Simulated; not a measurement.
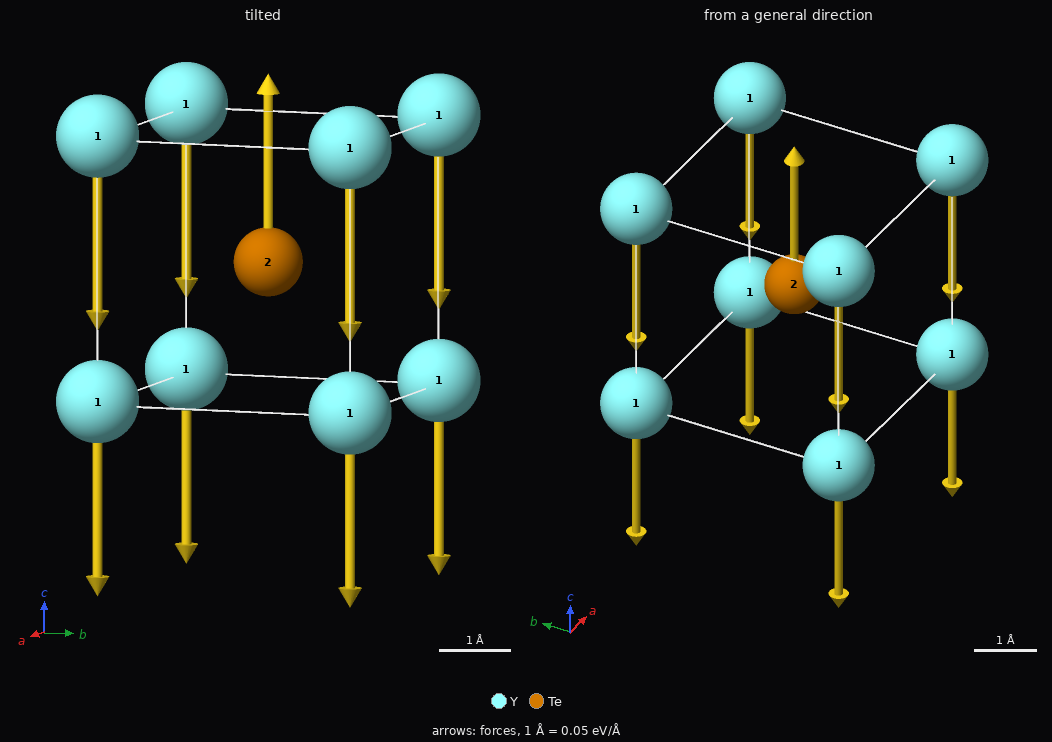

Drawn in the spheres-only manner and seen slightly off an axis and from a general direction. The simulation cell is drawn as a box. The arrows are the computed forces on the atoms.

System: YTe. Electronic-structure method: unnamed code, DFT r2SCAN, scalar-relativistic, plane waves, PAW. Parameters: a kinetic-energy cutoff of 500 eV, a 10×10×10 grid in reciprocal space, Gaussian smearing of 0.05 eV, no spin polarisation.

Question: Would an optimiser stop at this geometry?

Answer: No. The atoms still feel forces of up to about 0.11 eV/Å, above a usual threshold of 0.01 to 0.03 eV/Å.

Question: Name the atom under the greatest force.

Answer: Y1 and Te2, about 0.11 eV/Å.

The structure comes from a structure type filled with these elements by a generator (whether the compound takes this form wasn't checked). The cell was then strained or its atoms displaced on purpose. A calculation with the program used it as input.

The r2SCAN single point behind this (2 atoms in its input) took 19 s (wall time) on 2 threads of Arm Neoverse V2, with a peak memory of 0.53 GiB. The host was shared, and the program was a development build.
